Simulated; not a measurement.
## Run report: GeSi5, geometry relaxation (part 3 of 3)

Continued. System: GeSi5 (P-62m, 6 atoms in the cell). Method: DFT PBE, scalar-relativistic, plane waves, PAW, no spin polarisation; cutoff 420 eV, 12×12×8 k-mesh, Gaussian smearing of 0.1 eV. The structure was made by a generator, so it may or may not be a known phase.

Geometry of the input (Å; fractional positions):
```
4.9383  0.0000  0.0000
-2.4692  4.2767  0.0000
0.0000  0.0000  4.5107
Si 0.3333  0.3333  0.0000
Si -0.0000  0.6667  0.0000
Si 0.6667  0.0000  0.0000
Si 0.6667  0.3333  0.5000
Si 0.3333  0.6667  0.5000
Ge 0.0000  0.0000  0.5000
```

## Output, continued
```
--- Per-component energies (eV) ---
  E_band       = -23.379783
  E_kinetic    = 312.730053
  E_local      = -2652.880277  (includes V_loc(G=0)·N_el)
  E_nonlocal   = 543.010820
  E_hartree    = 1196.378629
  E_xc         = -354.911057
  E_vxc        = -302.624103  (∫ρ·V_xc dr)
  E_paw        = -4577.219064  (= ΣΔE_a)
  E_vpaw       = -316.373910  (= ΣTr[D̂ρ^β])
  E_aug_tail   = 0.000441  (compensation charges beyond the density's cutoff)
  E_ewald      = -1937.980419
  E_smearing   = -0.010932  (= −TS)
  E_closure    = 0.000000  (closes the sum)
  Σ components = -7470.881807   (vs F -7470.881807, Δ=0.00e0)
--- Forces (eV/Å), atoms counted from 1 ---
  atom   1  Si    -0.00014971    -0.00025931    -0.00000000
  atom   2  Si    -0.00014971     0.00025931    -0.00000000
  atom   3  Si     0.00029943    -0.00000000     0.00000000
  atom   4  Si     0.00000000     0.00000000     0.00000000
  atom   5  Si     0.00000000    -0.00000000     0.00000000
  atom   6  Ge     0.00000000     0.00000000     0.00000000
  max |Σ_I F_I| component: 3.01e-17 eV/Å
--- Stress (GPa, compression-positive) ---
        0.018115      -0.000000      -0.000000
        0.000000       0.018115       0.000000
       -0.000000       0.000000      -0.004213
  P = ⅓ Tr σ = 0.0107 GPa (0.107 kbar)
--- Band table (eV; the first three rows and the last of 95) ---
  k-point 0: bands = ["-14.2397", "-14.2397", "-14.2263", "-14.2263", "-14.2245", "-3.5302", "3.2166", "3.2626", "3.8570", "3.8570", "4.3219", "4.7891", "5.4259", "5.4259", "10.3334", "10.9244", "10.9244", "11.0146", "11.5060", "11.6371", "11.6371", "11.8269", "11.8269"]
  k-point 1: bands = ["-14.2397", "-14.2397", "-14.2265", "-14.2265", "-14.2241", "-3.4081", "2.2625", "3.3802", "3.9755", "3.9755", "4.0145", "5.5445", "5.5445", "6.3728", "8.9432", "9.5658", "9.5658", "10.0515", "10.9411", "10.9411", "12.6005", "13.2292", "13.2292"]
  k-point 2: bands = ["-14.2396", "-14.2396", "-14.2269", "-14.2269", "-14.2229", "-3.0422", "0.8022", "3.7321", "4.2691", "4.3297", "4.3297", "5.8988", "5.8988", "7.4702", "8.0970", "8.0970", "8.4347", "8.6813", "9.6006", "9.6006", "14.6474", "15.2464", "15.2464"]
  k-point 94: bands = ["-14.2391", "-14.2391", "-14.2279", "-14.2279", "-14.2205", "0.6933", "0.6933", "0.7638", "0.9749", "0.9749", "1.9837", "8.2092", "8.6377", "8.6377", "8.8283", "8.8283", "8.8622", "14.5309", "14.7140", "14.9125", "14.9125", "15.0881", "15.0881"]
--- Relaxed structure (12 steps of the walk, 9 accepted, 1 SCFs on fresh bases) ---
  F+E_penalty+E_count = -7470.88180685 eV   max|allowed force component| = 2.994e-4 eV/Å   (the final SCF, on the basis selected at the relaxed cell)
  cell:  # Å, volume = 92.9573 Å³
    - [4.985906440858246, -2.914574476331957e-9, 0.0]
    - [-2.4929532179050278, 4.317921640132983, 0.0]
    - [0.0, 0.0, 4.317822950037858]
  atoms:
    - { symbol: Si, position: [0.3688050552318706, 0.3688050552318707, 0.0] }
    - { symbol: Si, position: [5.551115123125783e-17, 0.6311949447681295, 0.0] }
    - { symbol: Si, position: [0.6311949447681295, -2.8859390137040474e-18, 0.0] }
    - { symbol: Si, position: [0.6666666666666665, 0.3333333333333333, 0.5000000000000001] }
    - { symbol: Si, position: [0.3333333333333333, 0.6666666666666667, 0.5000000000000001] }
    - { symbol: Ge, position: [-2.4759162860071456e-19, -2.609974084446252e-19, 0.5000000000000001] }
```

## Trajectory as extended XYZ (Å, eV, eV/Å), 13 frames, from step=1 to step=13
```
6
Lattice="4.9383 0.0000 0.0000 -2.4692 4.2767 0.0000 0.0000 0.0000 4.5107" Properties=species:S:1:pos:R:3:forces:R:3 step=1 energy=-7470.77974 pressure_GPa=-2.51
Si    0.8231    1.4256    0.0000    0.1564   0.2709   0.0000
Si   -1.6461    2.8511    0.0000    0.1564  -0.2709   0.0000
Si    3.2922    0.0000    0.0000   -0.3128   0.0000   0.0000
Si    2.4692    1.4256    2.2553    0.0000   0.0000   0.0000
Si    0.0000    2.8511    2.2553    0.0000   0.0000   0.0000
Ge    0.0000    0.0000    2.2553    0.0000   0.0000   0.0000
6
Lattice="4.8710 0.0000 0.0000 -2.4355 4.2184 0.0000 0.0000 0.0000 4.4748" Properties=species:S:1:pos:R:3:forces:R:3 step=2 energy=-7470.84222 pressure_GPa=0.11
Si    0.8345    1.4453    0.0000    0.1011   0.1751   0.0000
Si   -1.6010    2.7731    0.0000    0.1011  -0.1751   0.0000
Si    3.2021    0.0000    0.0000   -0.2022   0.0000   0.0000
Si    2.4355    1.4061    2.2374    0.0000   0.0000   0.0000
Si    0.0000    2.8123    2.2374    0.0000   0.0000   0.0000
Ge    0.0000    0.0000    2.2374    0.0000   0.0000   0.0000
6
Lattice="4.8672 0.0000 0.0000 -2.4336 4.2151 0.0000 0.0000 0.0000 4.4650" Properties=species:S:1:pos:R:3:forces:R:3 step=3 energy=-7470.86379 pressure_GPa=0.58
Si    0.8623    1.4936    0.0000    0.0291   0.0505   0.0000
Si   -1.5713    2.7216    0.0000    0.0291  -0.0505   0.0000
Si    3.1426    0.0000    0.0000   -0.0583   0.0000   0.0000
Si    2.4336    1.4050    2.2325    0.0000   0.0000   0.0000
Si    0.0000    2.8101    2.2325    0.0000   0.0000   0.0000
Ge    0.0000    0.0000    2.2325    0.0000   0.0000   0.0000
6
Lattice="4.9008 0.0000 0.0000 -2.4504 4.2442 0.0000 0.0000 0.0000 4.4523" Properties=species:S:1:pos:R:3:forces:R:3 step=4 energy=-7470.86965 pressure_GPa=-0.14
Si    0.8818    1.5273    0.0000    0.0096   0.0166   0.0000
Si   -1.5686    2.7168    0.0000    0.0096  -0.0166   0.0000
Si    3.1371    0.0000    0.0000   -0.0192   0.0000   0.0000
Si    2.4504    1.4147    2.2261    0.0000   0.0000   0.0000
Si    0.0000    2.8295    2.2261    0.0000   0.0000   0.0000
Ge    0.0000    0.0000    2.2261    0.0000   0.0000   0.0000
6
Lattice="4.9215 0.0000 0.0000 -2.4608 4.2622 0.0000 0.0000 0.0000 4.4230" Properties=species:S:1:pos:R:3:forces:R:3 step=5 energy=-7470.87214 pressure_GPa=-0.16
Si    0.8954    1.5509    0.0000   -0.0008  -0.0014   0.0000
Si   -1.5654    2.7113    0.0000   -0.0008   0.0014   0.0000
Si    3.1307    0.0000    0.0000    0.0016   0.0000   0.0000
Si    2.4608    1.4207    2.2115    0.0000   0.0000   0.0000
Si    0.0000    2.8414    2.2115    0.0000   0.0000   0.0000
Ge    0.0000    0.0000    2.2115    0.0000   0.0000   0.0000
6
Lattice="4.9803 0.0000 0.0000 -2.4901 4.3130 0.0000 0.0000 0.0000 4.3319" Properties=species:S:1:pos:R:3:forces:R:3 step=6 energy=-7470.88044 pressure_GPa=-0.00
Si    0.9259    1.6037    0.0000   -0.0190  -0.0329   0.0000
Si   -1.5642    2.7093    0.0000   -0.0190   0.0329   0.0000
Si    3.1284    0.0000    0.0000    0.0380   0.0000   0.0000
Si    2.4901    1.4377    2.1659    0.0000   0.0000   0.0000
Si    0.0000    2.8754    2.1659    0.0000   0.0000   0.0000
Ge    0.0000    0.0000    2.1659    0.0000   0.0000   0.0000
6
Lattice="5.1339 0.0000 0.0000 -2.5669 4.4460 0.0000 0.0000 0.0000 4.1071" Properties=species:S:1:pos:R:3:forces:R:3 step=7 energy=-7470.77599 pressure_GPa=0.83 accepted=F
Si    0.9901    1.7149    0.0000   -0.0645  -0.1117   0.0000
Si   -1.5768    2.7311    0.0000   -0.0645   0.1117   0.0000
Si    3.1536    0.0000    0.0000    0.1290   0.0000   0.0000
Si    2.5669    1.4820    2.0536    0.0000   0.0000   0.0000
Si    0.0000    2.9640    2.0536    0.0000   0.0000   0.0000
Ge    0.0000    0.0000    2.0536    0.0000   0.0000   0.0000
6
Lattice="5.0420 0.0000 0.0000 -2.5210 4.3665 0.0000 0.0000 0.0000 4.2569" Properties=species:S:1:pos:R:3:forces:R:3 step=8 energy=-7470.85407 pressure_GPa=-0.54 accepted=F
Si    0.9196    1.5927    0.0000    0.0350   0.0607   0.0000
Si   -1.6014    2.7738    0.0000    0.0350  -0.0607   0.0000
Si    3.2029    0.0000    0.0000   -0.0700   0.0000   0.0000
Si    2.5210    1.4555    2.1285    0.0000   0.0000   0.0000
Si    0.0000    2.9110    2.1285    0.0000   0.0000   0.0000
Ge    0.0000    0.0000    2.1285    0.0000   0.0000   0.0000
6
Lattice="4.9833 0.0000 0.0000 -2.4917 4.3157 0.0000 0.0000 0.0000 4.3227" Properties=species:S:1:pos:R:3:forces:R:3 step=9 energy=-7470.88166 pressure_GPa=-0.07
Si    0.9139    1.5830    0.0000    0.0106   0.0184   0.0000
Si   -1.5777    2.7327    0.0000    0.0106  -0.0184   0.0000
Si    3.1555    0.0000    0.0000   -0.0213   0.0000   0.0000
Si    2.4917    1.4386    2.1614    0.0000   0.0000   0.0000
Si    0.0000    2.8771    2.1614    0.0000   0.0000   0.0000
Ge    0.0000    0.0000    2.1614    0.0000   0.0000   0.0000
6
Lattice="5.0089 0.0000 0.0000 -2.5044 4.3378 0.0000 0.0000 0.0000 4.2955" Properties=species:S:1:pos:R:3:forces:R:3 step=10 energy=-7470.87807 pressure_GPa=-0.17 accepted=F
Si    0.9284    1.6080    0.0000   -0.0027  -0.0048   0.0000
Si   -1.5760    2.7298    0.0000   -0.0027   0.0048   0.0000
Si    3.1521    0.0000    0.0000    0.0055   0.0000   0.0000
Si    2.5044    1.4459    2.1477    0.0000   0.0000   0.0000
Si    0.0000    2.8919    2.1477    0.0000   0.0000   0.0000
Ge    0.0000    0.0000    2.1477    0.0000   0.0000   0.0000
6
Lattice="4.9864 0.0000 0.0000 -2.4932 4.3184 0.0000 0.0000 0.0000 4.3198" Properties=species:S:1:pos:R:3:forces:R:3 step=11 energy=-7470.88201 pressure_GPa=-0.03
Si    0.9206    1.5945    0.0000   -0.0025  -0.0043   0.0000
Si   -1.5726    2.7239    0.0000   -0.0025   0.0043   0.0000
Si    3.1452    0.0000    0.0000    0.0050   0.0000   0.0000
Si    2.4932    1.4395    2.1599    0.0000   0.0000   0.0000
Si    0.0000    2.8789    2.1599    0.0000   0.0000   0.0000
Ge    0.0000    0.0000    2.1599    0.0000   0.0000   0.0000
6
Lattice="4.9859 0.0000 0.0000 -2.4930 4.3179 0.0000 0.0000 0.0000 4.3178" Properties=species:S:1:pos:R:3:forces:R:3 step=12 energy=-7470.88205 pressure_GPa=0.02
Si    0.9194    1.5925    0.0000   -0.0002  -0.0003   0.0000
Si   -1.5735    2.7254    0.0000   -0.0002   0.0003   0.0000
Si    3.1471    0.0000    0.0000    0.0004   0.0000   0.0000
Si    2.4930    1.4393    2.1589    0.0000   0.0000   0.0000
Si    0.0000    2.8786    2.1589    0.0000   0.0000   0.0000
Ge    0.0000    0.0000    2.1589    0.0000   0.0000   0.0000
6
Lattice="4.9859 0.0000 0.0000 -2.4930 4.3179 0.0000 0.0000 0.0000 4.3178" Properties=species:S:1:pos:R:3:forces:R:3 step=13 energy=-7470.88181 pressure_GPa=0.01
Si    0.9194    1.5925    0.0000   -0.0001  -0.0003   0.0000
Si   -1.5735    2.7254    0.0000   -0.0001   0.0003   0.0000
Si    3.1471    0.0000    0.0000    0.0003   0.0000   0.0000
Si    2.4930    1.4393    2.1589    0.0000   0.0000   0.0000
Si    0.0000    2.8786    2.1589    0.0000   0.0000   0.0000
Ge    0.0000    0.0000    2.1589    0.0000   0.0000   0.0000
```

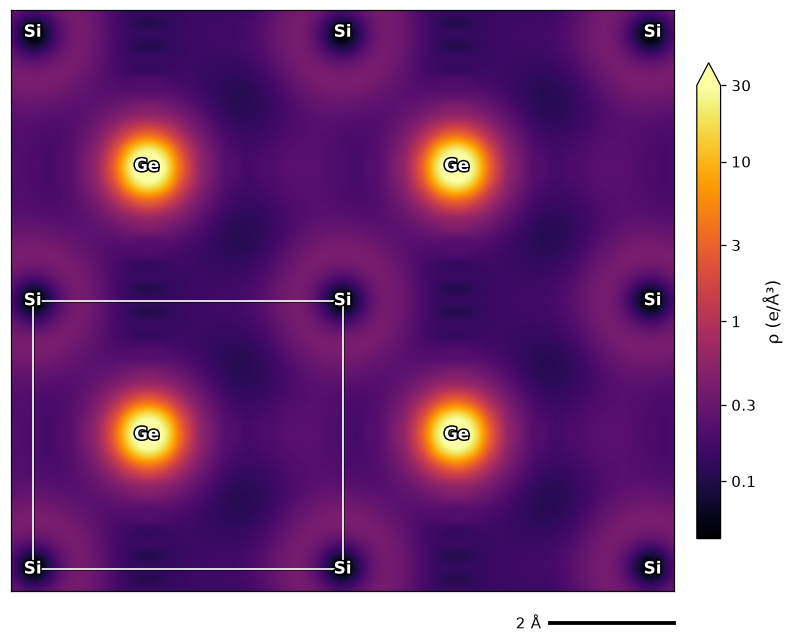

Figure 1. Valence charge density (pseudo) on the (010) plane of the conventional cell. Atoms in the plane: Si and Ge. Si–Ge (2.84 Å): ρ at the midpoint is about 0.24 e/Å³. Away from the nuclei the density in this plane falls to 0.11 e/Å³ at its lowest. The plotted fields are those of the smooth pseudo-waves, so they aren't physical inside the PAW spheres.

## Key numbers

| quantity | value |
| --- | --- |
| outcome | converged |
| space group (tolerance 0.01 Å) | P-62m (189) |
| electrons treated | 34 |
| free energy | −7470.8818 eV |
| Fermi energy | 10.519 eV |
| gap on the k-point mesh | none (metallic) |
| pressure | 0.01 GPa |
| final volume | 92.96 Å³ |
| largest force (length of the vector) at the end | under 0.001 eV/Å |
| final cell | a = 4.986 Å, b = 4.986 Å, c = 4.318 Å, α = 90.00°, β = 90.00°, γ = 120.00° |
| wall time | 8.6 min |
| peak memory | 0.49 GiB |

Hardware: one thread of AMD EPYC (Zen 3). The host was shared with other jobs. The program was a development build.
